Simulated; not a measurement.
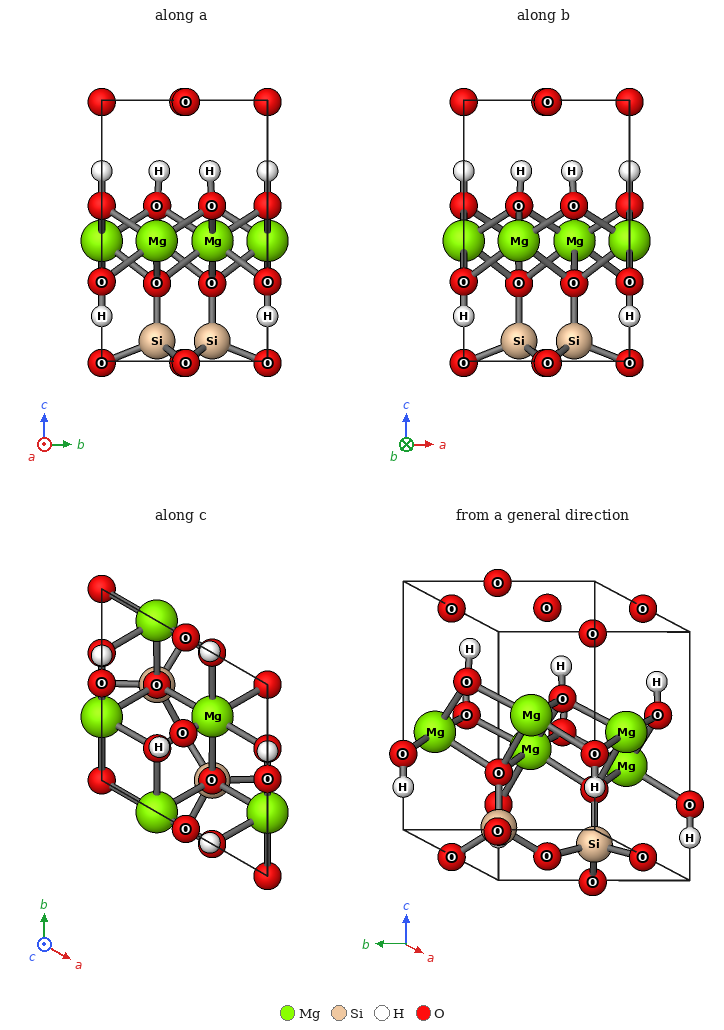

The image is a ball-and-stick drawing of a crystal, viewed along the a axis, along the b axis, along the c axis and from a general direction. The edges of the conventional unit cell are marked.

The box has a = 5.29 Å, b = 5.29 Å, c = 7.21 Å, α = 90.00°, β = 90.00°, γ = 120.00°.

Sticks mark H–O up to 1.27 Å, Mg–O up to 2.68 Å, O–Si up to 2.05 Å (cut-off distances).

**Count the atoms and give the formula.**

Mg3Si2H4O9. The cell holds 3 Mg, 2 Si, 4 H, 9 O, counting shared atoms by their share.

**Describe the environment of the H atoms.**

One O at about 1.0 Å.

**In how many dimensions do the bonds extend?**

The contacts within bonding distance build Mg3Si2H4O9 layers parallel to (001).

Origin of the cell: a structure as deposited in the Crystallography Open Database. The cell was then strained or its atoms displaced on purpose. The atoms were relaxed in a fixed cell with DFT, r2SCAN, plane-wave PAW, scalar-relativistic.

The run behind this (18 atoms in its input) needed 17 s (wall time) on 4 threads (processor not recorded). The command was `dft run input.yaml --threads 4 --pin off --max-ram 8192MiB --backend cpu --events-out ev --progress --plain --runs-dir out`. The program was a development build.
